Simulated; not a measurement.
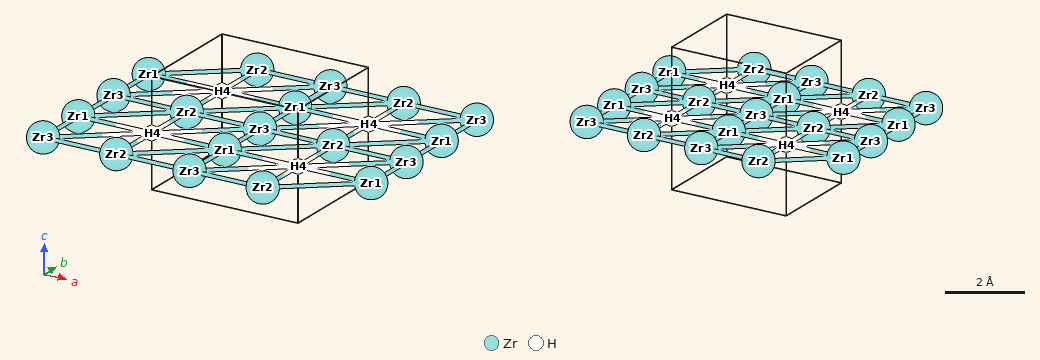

Two geometries of crystalline Zr₃H (a generated structure, set up in P6/mmm) (coarse preliminary run), drawn at one scale. One is the start of a relaxation, the other its converged end. The picture is a ball-and-stick view of the cell of the calculation, seen slightly off an axis.

The calculation used an electronic-structure code, DFT PBE, scalar-relativistic, plane waves, PAW. Set-up: plane-wave cutoff 420 eV; k-point mesh 6 × 6 × 6; occupations gaussian; smearing width 0.1 eV; no spin polarisation; cell and atoms relaxed; force threshold 0.04 eV/Å; at most 70 steps.

Question: Which one is relaxed?

Answer: The left one is the relaxed one. The atoms keep their places relative to the cell (all moves are under 0.005 Å). The drawn cell changes as follows: a = b 4.430 → 5.663 Å (+27.8 %), c 3.726 → 2.967 Å (−20.4 %); the volume changes by +30.1 %. Near-neighbour distances that change, for instance: Zr1–Zr1 3.726 → 2.967 Å, Zr1–H4 2.215 → 2.831 Å, Zr1–Zr2 2.215 → 2.831 Å. The space group stays P6/mmm (No. 191). Over 9 accepted moves (12 points after the start) the energy falls by 2229 meV per atom. All forces vanish by symmetry, so only the cell relaxes. The pressure goes from 73.29 to 0.06 GPa. The line search rejected the trial step at point 9 of the run, counted from 0. The SCF was repeated twice at an unchanged geometry on a basis and grid sized afresh for the cell, which shifted the energy by 24.8 meV per atom at most.

Timing: the PBE cell relaxation behind this (4 atoms in its input) took 68 s of wall time on one thread of Intel Xeon at 2.5 GHz (Skylake/Cascade Lake), with a peak memory of 0.39 GiB. Launch command: `dft run input.yaml --threads 1 --pin off --max-ram 2560MiB --backend cpu --events-out ev --progress --plain --runs-dir out`. The host was shared, so the time is rough. The program was a development build.
